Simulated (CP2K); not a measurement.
Single-point calculation, with input and output: KBr

System: KBr (4 atoms in the cell).
Method: with the settings of its input (CP2K 2026.2).

The structure was built on a prototype by a generator. The geometry comes from this level: r2SCAN. It belongs to a series of runs on one base structure; here: XC_FUNCTIONAL = PADE.

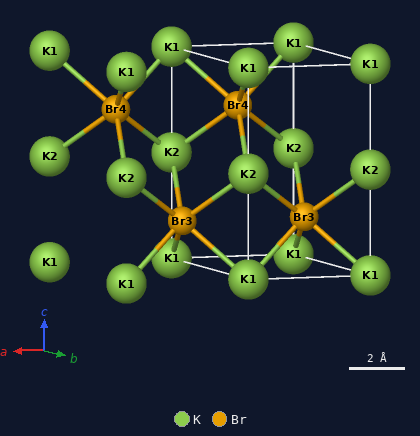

*The structure as given in the input (ball-and-stick view of the cell of the calculation, repeated 2 × 1 × 1, seen at an oblique angle; atoms are numbered from 1 in the order of the input). An atom can appear more than once, as a periodic image.*

Near neighbours in the periodic cell (some may lie outside the picture): K has 6 Br at 3.31 Å; Br has 6 K at 3.31 Å.

Input file
```
&GLOBAL
 PROJECT run
 RUN_TYPE ENERGY_FORCE
 PRINT_LEVEL LOW
&END GLOBAL
&FORCE_EVAL
 METHOD QS
 STRESS_TENSOR ANALYTICAL
 &DFT
  BASIS_SET_FILE_NAME BASIS_MOLOPT
  POTENTIAL_FILE_NAME GTH_POTENTIALS
  &QS
   EXTRAPOLATION USE_GUESS
  &END QS
  &MGRID
   CUTOFF 500
   REL_CUTOFF 50
  &END MGRID
  &XC
   &XC_FUNCTIONAL PADE
   &END XC_FUNCTIONAL
  &END XC
  &KPOINTS
   SCHEME MONKHORST-PACK 5 5 3
   SYMMETRY F
   FULL_GRID F
  &END KPOINTS
  &SCF
   ADDED_MOS 10
   EPS_SCF 1e-6
   MAX_SCF 80
   &DIAGONALIZATION
   &END DIAGONALIZATION
   &MIXING
    METHOD BROYDEN_MIXING
    ALPHA 0.3
   &END MIXING
   &SMEAR
    METHOD FERMI_DIRAC
    ELECTRONIC_TEMPERATURE [K] 232
   &END SMEAR
   &PRINT
    &ITERATION_INFO
    &END ITERATION_INFO
   &END PRINT
  &END SCF
  &PRINT
   &BAND_STRUCTURE
    FILE_NAME bands.bs
    ADDED_MOS 6
    &KPOINT_SET
     UNITS B_VECTOR
     SPECIAL_POINT 0.00000000 0.00000000 0.00000000
     NPOINTS 0
    &END KPOINT_SET
    &KPOINT_SET
     UNITS B_VECTOR
     SPECIAL_POINT 0.50000000 0.00000000 0.00000000
     NPOINTS 0
    &END KPOINT_SET
    &KPOINT_SET
     UNITS B_VECTOR
     SPECIAL_POINT 0.33333333 0.33333333 0.00000000
     NPOINTS 0
    &END KPOINT_SET
    &KPOINT_SET
     UNITS B_VECTOR
     SPECIAL_POINT 0.00000000 0.00000000 0.50000000
     NPOINTS 0
    &END KPOINT_SET
    &KPOINT_SET
     UNITS B_VECTOR
     SPECIAL_POINT 0.50000000 0.00000000 0.50000000
     NPOINTS 0
    &END KPOINT_SET
    &KPOINT_SET
     UNITS B_VECTOR
     SPECIAL_POINT 0.33333333 0.33333333 0.50000000
     NPOINTS 0
    &END KPOINT_SET
   &END BAND_STRUCTURE
  &END PRINT
 &END DFT
 &SUBSYS
  &CELL
   A 4.55929826 0.00000000 0.00000000
   B -2.27964913 3.94846811 0.00000000
   C 0.00000000 0.00000000 8.02006474
  &END CELL
  &COORD
   SCALED
   K 0.00000000 0.00000000 0.00000000
   K 0.00000000 0.00000000 0.50000000
   Br 0.33333333 0.66666667 0.25000000
   Br 0.66666667 0.33333333 0.75000000
  &END COORD
  &KIND K
   BASIS_SET SZV-MOLOPT-SR-GTH
   POTENTIAL GTH-PBE
  &END KIND
  &KIND Br
   BASIS_SET SZV-MOLOPT-SR-GTH
   POTENTIAL GTH-PBE
  &END KIND
 &END SUBSYS
 &PRINT
  &STRESS_TENSOR
  &END STRESS_TENSOR
  &FORCES
  &END FORCES
 &END PRINT
&END FORCE_EVAL
```

Run on 2 threads of Arm Neoverse V1, 112 GiB of memory available, shared host.

Run as:
```bash
cp2k.psmp -i run.inp
```

Output
```
CP2K| version string:                                       CP2K version 2026.2
 CP2K|            -lib tblite libvori libbqb
 CP2K| Input file name                                                   run.inp

 GLOBAL| Force Environment number                                              1
 GLOBAL| Cholesky decomposition library                                ScaLAPACK
 GLOBAL| Direct generalized diagonalization requested                          F
 GLOBAL| Matrix multiplication library                                 ScaLAPACK

 GENERATE|  Preliminary Number of Bonds generated:                             0
 GENERATE|  Achieved consistency in connectivity generation.

 *******************************************************************************
 *******************************************************************************
 **                                                                           **
 **     #####                         ##              ##                      **
 **    ##   ##            ##          ##              ##                      **
 **   ##     ##                       ##            ######                    **
 **   ##     ##  ##   ##  ##   #####  ##  ##   ####   ##    #####    #####    **
 **   ##     ##  ##   ##  ##  ##      ## ##   ##      ##   ##   ##  ##   ##   **
 **   ##  ## ##  ##   ##  ##  ##      ####     ###    ##   ######   ######    **
 **    ##  ###   ##   ##  ##  ##      ## ##      ##   ##   ##       ##        **
 **     #######   #####   ##   #####  ##  ##  ####    ##    #####   ##        **
 **           ##                                                    ##        **
 **                                                                           **
 **                                                ... make the atoms dance   **
 **                                                                           **
 **                      J. Chem. Phys. 152, 194103 (2020)                    **
 **                                                                           **
 *******************************************************************************

 *** available. The full set of unoccupied MOs will be used. Use           ***
 *** 'ADDED_MOS -1' to always use all available MOs and to get rid of this ***
 *** warning.                                                              ***

 TOTAL NUMBERS AND MAXIMUM NUMBERS

  Total number of            - Atomic kinds:                                   2
                             - Atoms:                                          4
                             - Shell sets:                                     4
                             - Shells:                                        10
                             - Primitive Cartesian functions:                 20
                             - Cartesian basis functions:                     18
                             - Spherical basis functions:                     18

  Maximum angular momentum of- Orbital basis functions:                        1
                             - Local part of the GTH pseudopotential:          2
                             - Non-local part of the GTH pseudopotential:      4

 SCF PARAMETERS         Density guess:                                    ATOMIC
                        --------------------------------------------------------
                        max_scf:                                              80
                        max_scf_history:                                       0
                        max_diis:                                              4
                        --------------------------------------------------------
                        eps_scf:                                        1.00E-06
                        eps_scf_history:                                0.00E+00
                        eps_diis:                                       1.00E-01
                        eps_eigval:                                     1.00E-05
                        --------------------------------------------------------
                        level_shift [a.u.]:                             0.000000
                        added MOs                                         2    0
                        --------------------------------------------------------
                        Mixing method:                            BROYDEN_MIXING
                                                charge density mixing in g-space
                        --------------------------------------------------------
                        Smear method:                                FERMI_DIRAC
                        Electronic temperature [K]:                        232.0
                        Electronic temperature [a.u.]:                  7.35E-04
                        Accuracy threshold:                             1.00E-10
                        --------------------------------------------------------
                        No outer SCF

 Extrapolation method: initial_guess

 Number of electrons:                                                         32
 Number of occupied orbitals:                                                 16
 Number of molecular orbitals:                                                18

 Number of orbital functions:                                                 18
 Number of independent orbital functions:                                     18

 SCF WAVEFUNCTION OPTIMIZATION

  ------------------------------------------------------------------------------
     1 NoMix/Diag. 0.30E+00    0.2     0.86740344       -83.2753423013 -8.33E+01
     2 Broy./Diag. 0.30E+00    0.3     0.04530806       -82.4628051601  8.13E-01
     3 Broy./Diag. 0.30E+00    0.3     0.13509390       -83.0488988173 -5.86E-01
     4 Broy./Diag. 0.30E+00    0.4     0.00671846       -83.2017647693 -1.53E-01
     5 Broy./Diag. 0.30E+00    0.4     0.00372198       -83.1982098533  3.55E-03
     6 Broy./Diag. 0.30E+00    0.4     0.00046158       -83.1988356090 -6.26E-04
     7 Broy./Diag. 0.30E+00    0.4     0.00014558       -83.1954624649  3.37E-03
     8 Broy./Diag. 0.30E+00    0.4     0.00001092       -83.1954225097  4.00E-05
     9 Broy./Diag. 0.30E+00    0.4     0.00000258       -83.1955284358 -1.06E-04
    10 Broy./Diag. 0.30E+00    0.4     0.00000008       -83.1955389888 -1.06E-05

  *** SCF run converged in    10 steps ***

  Electronic density on regular grids:        -31.9999999928        0.0000000072
  Core density on regular grids:               31.9999999967       -0.0000000033
  Total charge density on r-space grids:        0.0000000039
  Total charge density g-space grids:           0.0000000039

  Overlap energy of the core charge distribution:               0.00000000000000
  Self energy of the core charge distribution:               -169.53896985610078
  Core Hamiltonian energy:                                     40.43301219679876
  Hartree energy:                                              59.79320023387208
  Exchange-correlation energy:                                -13.88278156339436
  Electronic entropic energy:                                  -0.00000000000000
  Fermi energy:                                                 0.09852986383638

  Total energy:                                               -83.19553898882430
  Total energy (extrapolated to T->0):                        -83.19553898882430

 KPOINTS| Band Structure Calculation
 KPOINTS| Number of k-point sets                                               6
 KPOINTS| Number of added MOs/bands                                            6
 KPOINTS| Number of k-points in set    1                                       1
 KPOINTS| In units of b-vector [2pi/Bohr]
 KPOINTS| Special point     1 not specifi     0.000000     0.000000     0.000000
 KPOINTS| Time for k-point line                                            0.002
 KPOINTS| Number of k-points in set    2                                       1
 KPOINTS| In units of b-vector [2pi/Bohr]
 KPOINTS| Special point     1 not specifi     0.500000     0.000000     0.000000
 KPOINTS| Time for k-point line                                            0.002
 KPOINTS| Number of k-points in set    3                                       1
 KPOINTS| In units of b-vector [2pi/Bohr]
 KPOINTS| Special point     1 not specifi     0.333333     0.333333     0.000000
 KPOINTS| Time for k-point line                                            0.002
 KPOINTS| Number of k-points in set    4                                       1
 KPOINTS| In units of b-vector [2pi/Bohr]
 KPOINTS| Special point     1 not specifi     0.000000     0.000000     0.500000
 KPOINTS| Time for k-point line                                            0.002
 KPOINTS| Number of k-points in set    5                                       1
 KPOINTS| In units of b-vector [2pi/Bohr]
 KPOINTS| Special point     1 not specifi     0.500000     0.000000     0.500000
 KPOINTS| Time for k-point line                                            0.002
 KPOINTS| Number of k-points in set    6                                       1
 KPOINTS| In units of b-vector [2pi/Bohr]
 KPOINTS| Special point     1 not specifi     0.333333     0.333333     0.500000
 KPOINTS| Time for k-point line                                            0.002

 ENERGY| Total FORCE_EVAL ( QS ) energy [hartree]            -83.195545181117666

 FORCES| Atomic forces [hartree/bohr]
 FORCES|   Atom     x               y               z               |f|
 FORCES|      1 -2.69629157E-15 -1.32107280E-08 -2.06887805E-08   2.45468730E-08
 FORCES|      2 -5.05406194E-15  1.32106872E-08 -2.06887958E-08   2.45468639E-08
 FORCES|      3  7.80506851E-10 -1.01437065E-07  2.06884672E-08   1.03528257E-07
 FORCES|      4 -7.80491663E-10  1.01437066E-07  2.06884692E-08   1.03528259E-07
 FORCES| Sum     7.43785806E-15 -3.96556897E-14 -6.39952395E-13
 FORCES| Total atomic force                                       6.41223021E-13

 STRESS| Analytical stress tensor [bar]
 STRESS|                        x                   y                   z
 STRESS|      x       -1.01808859244E+03  -9.12383184342E-02  -1.91989546411E-09
 STRESS|      y       -9.12383184342E-02  -1.01771609668E+03  -5.21376260764E-10
 STRESS|      z       -1.91989546411E-09  -5.21376260764E-10   4.78398236224E+01
 STRESS| 1/3 Trace                                            -6.62654955167E+02
 STRESS| Determinant                                           4.95680439507E+07

 STRESS| Eigenvectors and eigenvalues of the analytical stress tensor [bar]
 STRESS|                        1                   2                   3
 STRESS| Eigenvalues  -1.01810973960E+03  -1.01769494952E+03   4.78398236224E+01
 STRESS|      x           0.974175135071     -0.225793724910     -0.000000000002
 STRESS|      y           0.225793724910      0.974175135071     -0.000000000000
 STRESS|      z           0.000000000002      0.000000000000      1.000000000000
```

Summary

```csv
quantity,value
outcome,converged
space group (tolerance 0.01 Å),P6₃/mmc (194)
electrons treated,32
free energy,−2263.8661 eV
band gap,2.88 eV
pressure,−0.07 GPa
largest force (length of the vector),under 0.001 eV/Å
wall time,4.6 s (CPU time 8 s)
peak memory,0.36 GiB
```

Remarks

Settings chosen away from the usual ones: XC_FUNCTIONAL = PADE.
